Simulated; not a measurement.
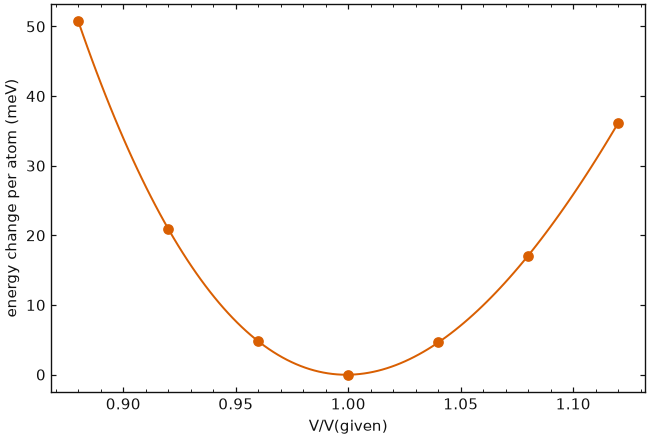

The picture above shows the energy change per atom against V/V(given).

How it was computed, with an electronic-structure code: plane-wave DFT, scalar-relativistic PAW made under PBE with cores redone for the functional, no dispersion; the given relaxed cell is scaled uniformly, energy at zero smearing counts from the unscaled cell, pressure at the given Fermi-Dirac smearing is positive in compression. Level: PBEsol, no spin polarisation.

**For which of these solids was it computed?**
A. Be, Fm-3m (No. 225), 7.8 Å³/atom
B. B, Fm-3m (No. 225), 5.8 Å³/atom
C. Sr, P6/mmm (No. 191), 52.5 Å³/atom
D. Au, Fm-3m (No. 225), 17.0 Å³/atom

A, Be: energy change per atom from 0.00 meV to 50.73 meV, V0 7.793 Å³/atom, B0 121 GPa. The others give: B, energy change per atom from 0.00 meV to 89.90 meV, V0 5.824 Å³/atom, B0 280 GPa; Au, energy change per atom from 0 meV to 181 meV, V0 17.02 Å³/atom, B0 174 GPa; Sr, energy change per atom from 0.00 meV to 28.77 meV, V0 52.18 Å³/atom, B0 11.2 GPa.

Run times: 28 timed runs behind this (PBEsol equation of state) took 0.65 to 5.6 s of wall time each (median 1.2 s), on 2 to 4 threads (processor not recorded). The program was a development build.
